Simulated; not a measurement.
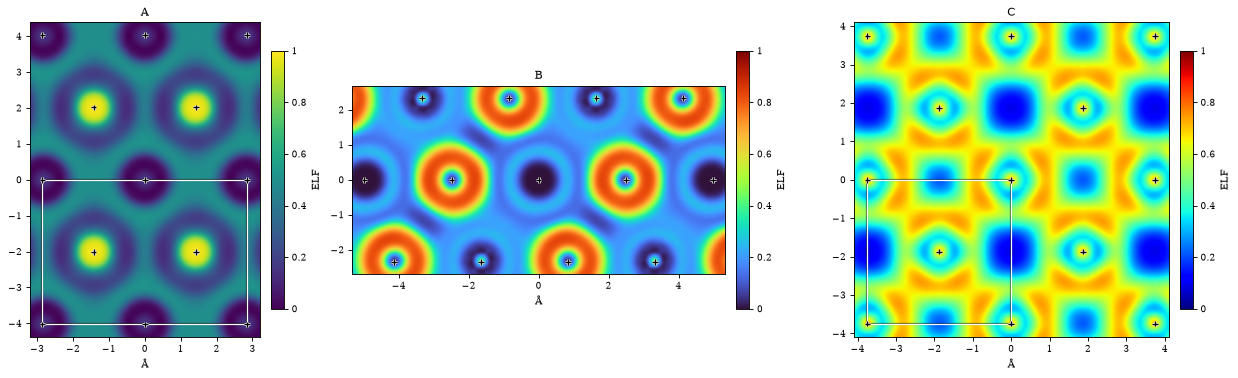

The ELF of 3 systems, each on a plane through atoms (crosses mark nuclei in the plane).

Theory: DFT PBE, scalar-relativistic, plane waves, PAW.

System 1: Si, the (001) plane of the conventional cell. Space group P4/mmm; a structure generated by program, which may or may not match a known phase.

```
CELL_PARAMETERS angstrom
3.74681 0.00000 0.00000
0.00000 3.74681 0.00000
0.00000 0.00000 3.51322
ATOMIC_POSITIONS crystal
Si 0.00000 0.50000 0.00000
Si 0.50000 0.00000 0.00000
Si 0.00000 0.00000 0.50000
```

System 2: AlCo, the (110) plane of the calculation cell. Space group Pm-3m; a structure generated by program, which may or may not match a known phase; computed without spin polarisation.

System 3: InGaN2, the (111) plane of the conventional cell. Space group P4/mmm; a structure generated by program, which may or may not match a known phase.

```xyz
4
Lattice="4.0537 0.0000 0.0000 0.0000 4.0537 0.0000 0.0000 0.0000 2.8932" Properties=species:S:1:pos:R:3 pbc="T T T"
In    0.0000    0.0000    0.0000
Ga    2.0269    2.0269    0.0000
N     0.0000    2.0269    1.4466
N     2.0269    0.0000    1.4466
```

> Match each panel to its system.

Panel A is system 2, AlCo: the plane holds Al and Co. Al–Co (2.47 Å): the ELF is about 0.40 at the midpoint. Panel B is system 3, InGaN2: the plane holds In, Ga and N. In–N (2.49 Å): the ELF peaks at about 0.85 in the valence shell of N, 0.7 Å from its nucleus, and drops to about 0.15 between the two atoms (no shared electron pair shows on this line). Panel C is system 1, Si: the plane holds Si. Si–Si (2.65 Å): the ELF peaks at about 0.70 between the atoms.

Wall time of the runs: PBE cell relaxation (2 runs, 3 to 4 atoms), 2 to 2.3 min each; PBE single point (4 atoms), 2.2 min. They ran on one thread of Intel Xeon at 2.5 GHz (Skylake/Cascade Lake). Launch command: `dft run input.yaml --threads 1 --pin off --max-ram 2560MiB --backend cpu --events-out ev --progress --plain --runs-dir out`. This isn't a like-for-like benchmark. The hosts were shared, so the times are rough. The program was a development build.
